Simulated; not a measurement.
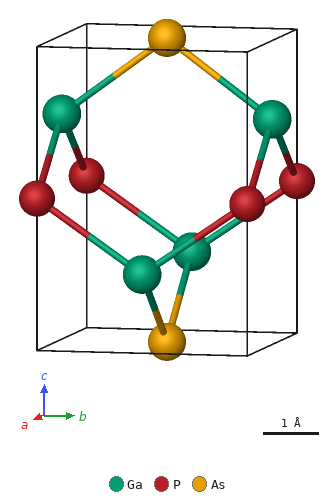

Lattice vibrations of crystalline Ga₂AsP (a generated structure), space group P-4m2 (No. 115), at the zone centre. The picture is a ball-and-stick view of the cell of the calculation, seen slightly off an axis.

Method: DFT PBE, scalar-relativistic, plane waves, PAW. (plane-wave cutoff 420 eV; k-point mesh 8 × 8 × 6; occupations fixed; no spin polarisation)

Frequencies are those without the non-analytic (LO–TO) term.

Question: List the optical modes.

Answer: The calculation's cell holds 4 atoms, so there are 9 optical modes, in 6 levels. The optical modes span 3E + A₁ + 2B₂. No level is unstable.

```json
{"level": "1", "symmetry": "E", "frequency (cm⁻¹)": "87", "activity": "infrared- and Raman-active"}
{"level": "2", "symmetry": "A₁", "frequency (cm⁻¹)": "232", "activity": "Raman-active"}
{"level": "3", "symmetry": "B₂", "frequency (cm⁻¹)": "241", "activity": "infrared- and Raman-active"}
{"level": "4", "symmetry": "E", "frequency (cm⁻¹)": "253", "activity": "infrared- and Raman-active"}
{"level": "5", "symmetry": "E", "frequency (cm⁻¹)": "329", "activity": "infrared- and Raman-active"}
{"level": "6", "symmetry": "B₂", "frequency (cm⁻¹)": "332", "activity": "infrared- and Raman-active"}
```

The displacement patterns (one member of each degenerate set):

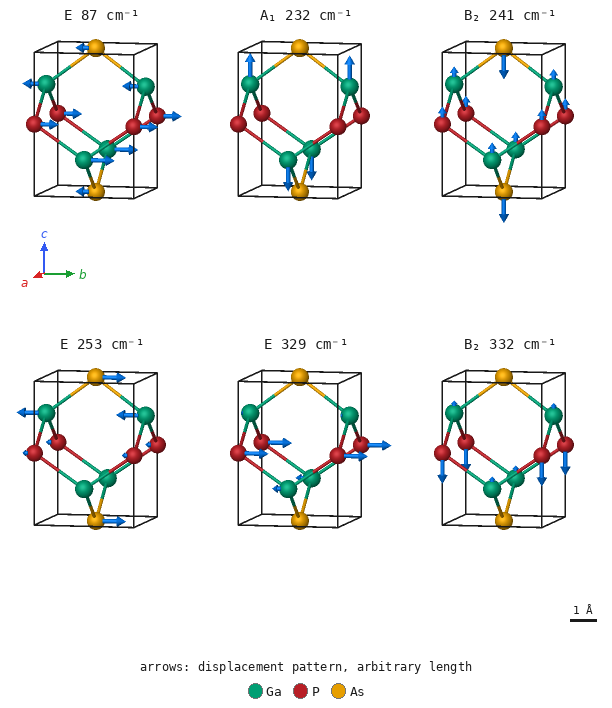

The PBE phonon run behind this took 24 min of wall time on one thread of AMD EPYC 7R43 (Zen 3), with a peak memory of 2.1 GiB. Launch command: `dft run input.yaml --threads 1 --pin off --max-ram 2560MiB --backend cpu --events-out ev --progress --plain --runs-dir out`. The host was shared, so the time is rough. The program was a development build.
